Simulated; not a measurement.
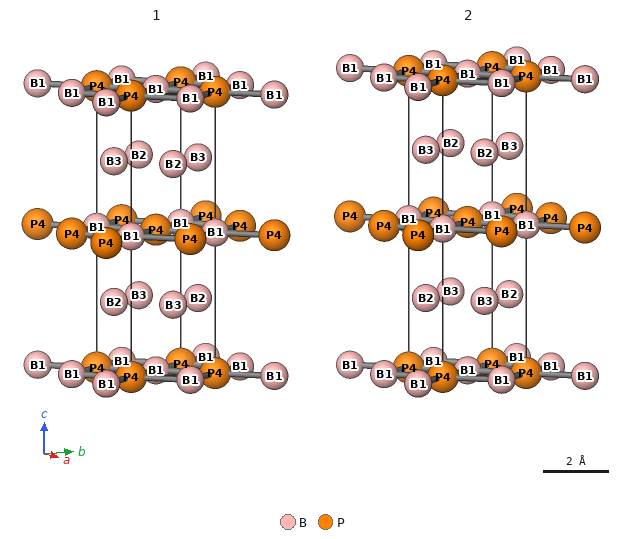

Two geometries of crystalline B3P (built on the TiAl3 (D0_22)_139 type), drawn at one scale. One is the start of a relaxation, the other its converged end. The picture is a ball-and-stick view of the conventional cell (2 times the calculation's cell), seen slightly off an axis. Lengths and directions refer to the drawn axes.

These are results of an electronic-structure code, DFT PBE, scalar-relativistic, plane waves, PAW, not measurements. Set-up: plane-wave cutoff 420 eV; k-point mesh 22 × 22 × 22; occupations gaussian; smearing width 0.1 eV; no spin polarisation; cell and atoms relaxed; force threshold 0.01 eV/Å; at most 80 steps.

Question: Which one is relaxed?

Answer: Structure 2 is the relaxed one. Case: TiAl3 (D0_22) type (I4/mmm, No. 139). After 5 accepted moves (7 points after the start) the energy has fallen by 16.6 meV per cell of the calculation. All forces vanish by symmetry, so only the cell relaxes. Pressure: −0.07 GPa at the start and 0.01 GPa at the end. At 2 points the geometry stayed and the basis and grid were re-selected for the new cell (energy shift of 1.9 meV per cell of the calculation at most each time). The atoms keep their places relative to the cell (all moves are under 0.005 Å). The drawn cell changes as follows: a = b 2.830 → 2.809 Å (−0.8 %), c 8.827 → 9.306 Å (+5.4 %); the volume changes by +3.8 %. Among the contacts that change: B1–P4 2.001 → 1.986 Å. The space group stays I4/mmm (No. 139).

Time and hardware: the PBE cell relaxation behind this (4 atoms in its input) took 1.8 min of wall time on one thread of Intel Xeon 6975P-C (Granite Rapids), with a peak memory of 0.71 GiB. Launch command: `dft run input.yaml --threads 1 --pin off --max-ram 2560MiB --backend cpu --events-out ev --progress --plain --runs-dir out`. The host was shared, so the time is rough. The program was a development build.
